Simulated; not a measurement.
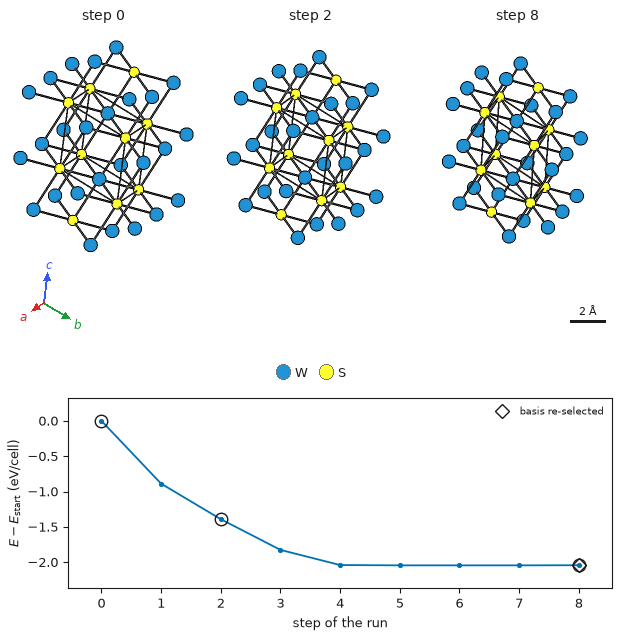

Frames of a relaxation of a crystal of WS (a generated structure, set up in I4/mmm), marked on the history of the run. The picture is a ball-and-stick view of the cell of the calculation, seen slightly off an axis.

The run lets cell and atoms move.

Computed with an electronic-structure code, Kohn-Sham DFT of a periodic cell, HSE06, built-in PAW.

Input
```yaml
crystal:
  lattice:
    - [-2.15646527, 2.15646527, 2.47472653]
    - [2.15646527, -2.15646527, 2.47472653]
    - [2.15646527, 2.15646527, -2.47472653]
  atoms:
    - { symbol: W, position: [0.5, 0.5, 0.0] }
    - { symbol: S, position: [0.0, 0.0, 0.0] }
hamiltonian:
  xc: hse06
  pseudopotentials: { kind: paw }
kpoints:
  mp_grid: { grid: [5, 5, 5] }
scf:
  occupations: { method: fermi_dirac, width: 0.05 }
output:
  forces: true
  stress: true
  eigenvalues: true
relax:
  f_tol: 0.01
  max_steps: 40
  cell: { stress_tol: 0.05 }
```

### What happens along the run?

No atom moves by more than 0.005 Å relative to the cell. The volume changes by −35.4 %, with a = b = c 3.927 → 3.468 Å (−11.7 %), α 113.4° → 119.4°, β 113.4° → 119.4°, γ 101.9° → 91.0°. Near-neighbour distances that change, for instance: S–W 3.050 → 2.473 Å, S–W 2.475 → 2.432 Å. The space group stays I4/mmm (No. 139). Over 7 accepted moves (8 points after the start) the energy falls by 2.043 eV per cell of the calculation. All forces vanish by symmetry, so only the cell relaxes. Pressure: −24.76 GPa at the start and −0.03 GPa at the end. At 1 point the geometry stayed and the basis and grid were re-selected for the new cell (energy shift of 1.8 meV per cell of the calculation at most each time). Energy changes below include the shifts from bases selected anew. From step 0 to 2: volume −23.8 %, energy −1.391 eV per cell of the calculation. From step 2 to 8: volume −15.2 %, energy −0.651 eV per cell of the calculation.

```csv
step,"E − E(0), meV/atom","pressure, GPa","volume, Å³/atom",note
0,0.00,-24.76,23.017,
1,-444.28,-18.18,19.810,
2,-695.72,-11.74,17.545,
3,-912.88,-5.74,15.829,
4,-1020.08,-2.51,15.066,
5,-1022.20,0.13,14.863,
6,-1022.22,0.00,14.873,
7,-1022.22,0.00,14.873,
8,-1021.31,-0.03,14.873,"same geometry, new basis"
```

A run of the HSE06 cell relaxation behind this (2 atoms in its input) took 1.8 min of wall time on 2 threads of Arm Neoverse V1, with a peak memory of 0.95 GiB. Launch command: `dft run input.yaml --threads 2 --pin off --max-ram 5632MiB --backend cpu --events-out ev --progress --plain --runs-dir out`. The host was shared, so the time is rough. The program was a development build.
